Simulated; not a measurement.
Input of the run:

```
crystal:
  lattice:
    - [1.4999257897, -3.7227746463, 0.0]
    - [1.4999257897, 3.7227746463, 0.0]
    - [0.0, 0.0, 6.1066137154]
  atoms:
    - { symbol: Zr, position: [0.5819750104, 0.4180249896, 0.25] }
    - { symbol: Zr, position: [0.4180249896, 0.5819750104, 0.75] }
    - { symbol: O, position: [0.0, 0.0, 0.5] }
    - { symbol: O, position: [0.0, 0.0, 0.0] }
    - { symbol: O, position: [0.2748322004, 0.7251677996, 0.25] }
    - { symbol: O, position: [0.7251677996, 0.2748322004, 0.75] }
basis:
  ecutwfc: 420
kpoints:
  mp_grid: { grid: [10, 10, 6] }
  band_path:
    path:
      - [[0.0, 0.0, 0.0], [-0.5, 0.5, 0.0], [-0.29058318, 0.70941682, 0.0]]
      - [[0.29058318, 0.29058318, 0.0], [0.0, 0.0, 0.0], [0.0, 0.0, 0.5], [0.29058318, 0.29058318, 0.5]]
      - [[-0.29058318, 0.70941682, 0.5], [-0.5, 0.5, 0.5], [-0.5, 0.5, 0.0]]
      - [[0.0, 0.0, 0.0], [0.0, 0.5, 0.0], [0.0, 0.5, 0.5], [0.0, 0.0, 0.5], [-0.5, 0.5, 0.5]]
    npoints: 14
hamiltonian:
  xc: pbe
scf:
  occupations: { method: gaussian, width: 0.02 }
  n_extra_bands: 15
output:
  forces: true
  stress: true
  eigenvalues: true
  populations: true
  dos: { projected: true, de: 0.02, nscf_kmesh: { grid: [15, 15, 9] } }
  bader: true
  write_density: true
  write_potential: true
  elf: true
  volumetric_format: npy
```

Run as:
```bash
dft run input.yaml --threads 1 --pin off --max-ram 2560MiB --backend cpu --events-out ev --progress --plain --runs-dir out
```

Predict the main features of the band structure and density of states. The path is Γ–Y–C0|Σ0–Γ–Z–A0|E0–T–Y|Γ–S–R–Z–T.

The bands leave a gap. The gap along this path is 0.66 eV and direct: both edges lie at Y. The top valence level at Y is a single band, not degenerate (spin aside). The top valence band spans 1.7 eV and the lowest conduction band 3.2 eV. The direct gaps are 3.68 eV at S, 2.23 eV at Γ and 4.53 eV at Z.

The structure is an invented one, so it need not be a known or stable phase.

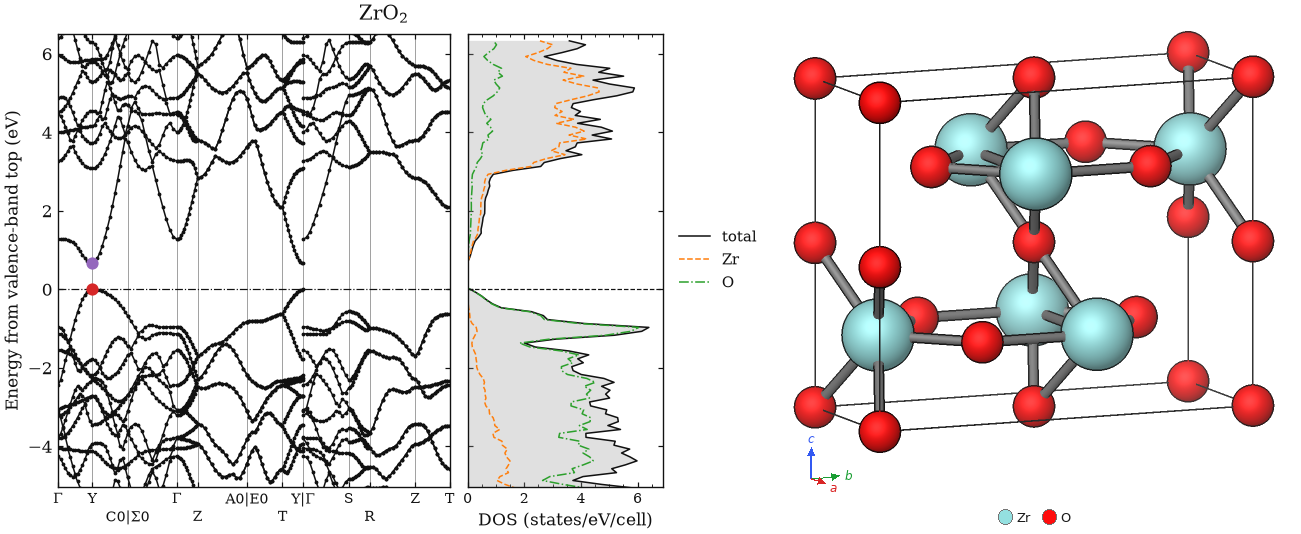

Band structure and density of states, beside the structure. Energies are counted from the top of the valence band. The partial curves are projected on Löwdin-orthogonalised atomic shells.

The PBE single point behind this (6 atoms in its input) needed 84 s on one thread of AMD EPYC 7B13 (Zen 3), with a peak memory of 0.75 GiB. The host was shared, and the program was a development build.
